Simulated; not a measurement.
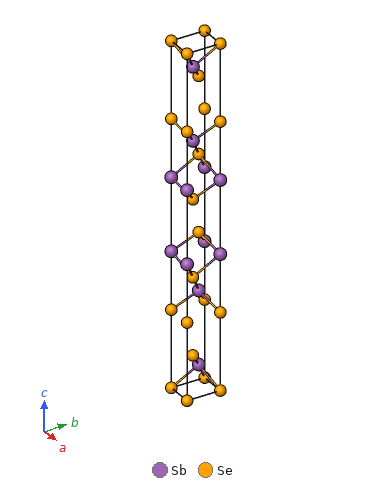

Ball-and-stick model, viewed slightly off an axis. One conventional unit cell is framed, with atoms on its boundary repeated.

Sb2Se3, space group R-3m (No. 166), a = 4.228 Å, b = 4.228 Å, c = 30.441 Å, α = 90.00°, β = 90.00°, γ = 120.00°. It goes back to a structure type filled with these elements by a generator (whether the compound takes this form wasn't checked). The cell was then strained or its atoms displaced on purpose. It was run through an electronic-structure code as a DFT input.

This one geometry was computed with an electronic-structure code (DFT, plane waves, PAW) at three levels of theory: PBE, HSE06 and r2SCAN.

> Which level gives the highest pressure at this volume, and what does that say about its equilibrium volume?

Highest: PBE (-1.7 GPa), which points to the largest equilibrium volume. Lowest, with the smallest volume: HSE06 (-3.7 GPa). Levels within 0.5 GPa of each other can't be told apart.

> How does the band gap change with the level of theory?

PBE: a gap of 0.06 eV, indirect; r2SCAN: a gap of 0.24 eV, indirect; HSE06: a gap of 0.46 eV, indirect.

> Collect the results in a table.

| level | cutoff (eV) | k-mesh of the run's cell | gap (eV) | pressure (GPa) |
| --- | --- | --- | --- | --- |
| PBE | 420 | 8×8×8 | 0.06 | -1.7 |
| HSE06 | 420 | 4×4×4 | 0.46 | -3.7 |
| r2SCAN | 500 | 8×8×8 | 0.24 | -2.8 |

Gaps are taken on the k-mesh, the band path or extra points of each run.

Wall-clock times with 5 atoms in the input: PBE single point, 9.9 s; r2SCAN single point, 18 s; HSE06 single point, 3.8 min. They ran on 4 threads of Intel Xeon at 2.7 GHz. Launch command: `dft run input.yaml --threads 4 --pin off --max-ram 4608MiB --backend cpu --events-out ev --progress --plain --runs-dir out`. This isn't a like-for-like benchmark. The hosts were shared, and the program was a development build.
